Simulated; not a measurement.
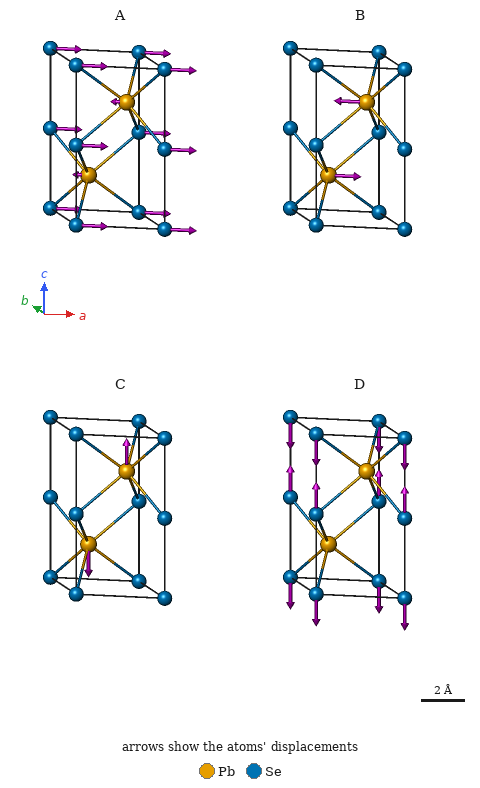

Four optical modes of crystalline PbSe (a generated structure) at the zone centre, in no order (one member of each degenerate set). The purple arrows give the relative displacements of the atoms. Style: ball-and-stick. Shown: the cell of the calculation, slightly off an axis.

The calculation used DFT PBE, scalar-relativistic, plane waves, PAW. Set-up: plane-wave cutoff 420 eV; k-point mesh 12 × 12 × 6; occupations gaussian; smearing width 0.01 eV; no spin polarisation.

Frequencies are those without the non-analytic (LO–TO) term.

**Rank the modes by frequency, softest first.**

B (53 cm⁻¹), A (74 cm⁻¹), C (100 cm⁻¹), D (145 cm⁻¹). B, E₂g: The Se atoms stay at rest; all motion is along a; atoms of one kind move against one another, with no net shift of their sublattice. A, E₁u: The Se sublattice moves against the Pb sublattice, along a; the kinetic energy is shared as Se 72 %, Pb 28 %. C, B₁g: The Se atoms stay at rest; all motion is along c; atoms of one kind move against one another, with no net shift of their sublattice. D, B₂u: The Pb atoms stay at rest; all motion is along c; atoms of one kind move against one another, with no net shift of their sublattice. Not drawn: 1 imaginary level (53i cm⁻¹), so the structure is unstable.

The PBE phonon run behind this needed 19 min of wall time on one thread of Arm Neoverse V2, with a peak memory of 2.1 GiB. Command: `dft run input.yaml --threads 1 --pin off --max-ram 3072MiB --backend cpu --events-out ev --progress --plain --runs-dir out`. The host was shared with other jobs. The program was a development build.
